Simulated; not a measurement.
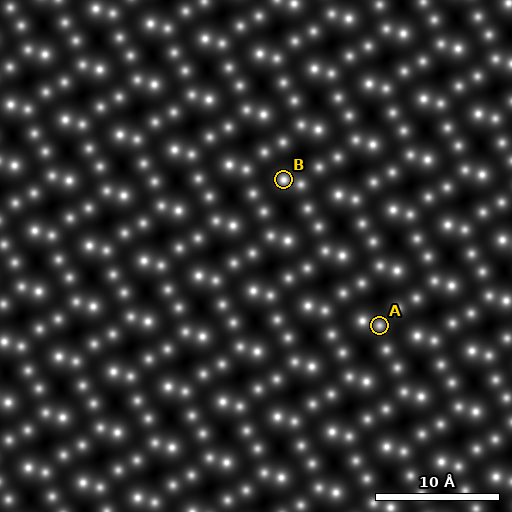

Projected-potential map of PaI$_{3}$ (Ama2, No. 40) along [001]. Computed as the sum of neutral-atom potentials (tabulated electron scattering factors, B = 0.5 Å²) projected along the beam and smoothed by 0.25 Å; brighter is more positive. The display is stretched by a gamma of 0.6; percentages refer to the linear signal. Structure used: the geometry given to an electronic-structure calculation, possibly off equilibrium; the starting structure was generated, so it need not be a known form of this composition.

```cif
data_structure
_symmetry_space_group_name_H-M 'Ama2'
_symmetry_Int_Tables_number 40
_cell_length_a 9.4965
_cell_length_b 9.3513
_cell_length_c 7.1510
_cell_angle_alpha 90.000
_cell_angle_beta 90.000
_cell_angle_gamma 90.000
_cell_volume 635.05
loop_
_atom_site_label
_atom_site_type_symbol
_atom_site_symmetry_multiplicity
_atom_site_Wyckoff_symbol
_atom_site_fract_x
_atom_site_fract_y
_atom_site_fract_z
_atom_site_occupancy
Pa1 Pa 4 b 0.75000 0.58735 0.90795 1
I1 I 4 b 0.75000 0.93175 0.02358 1
I2 I 8 c 0.43708 0.68254 0.03423 1
```

Question: Name the elements in each circled column.

Answer: A: I (1 I per 7.15 Å along the beam; about 70 % of the brightest peak). B: Pa (1 Pa per 7.15 Å along the beam; the brightest kind). Brightness is counted from the darkest point of the image.

Timing: the run behind this (8 atoms in its input, 3 SCF iterations) took 6.9 min on 4 threads (processor not recorded). The program was a development build.
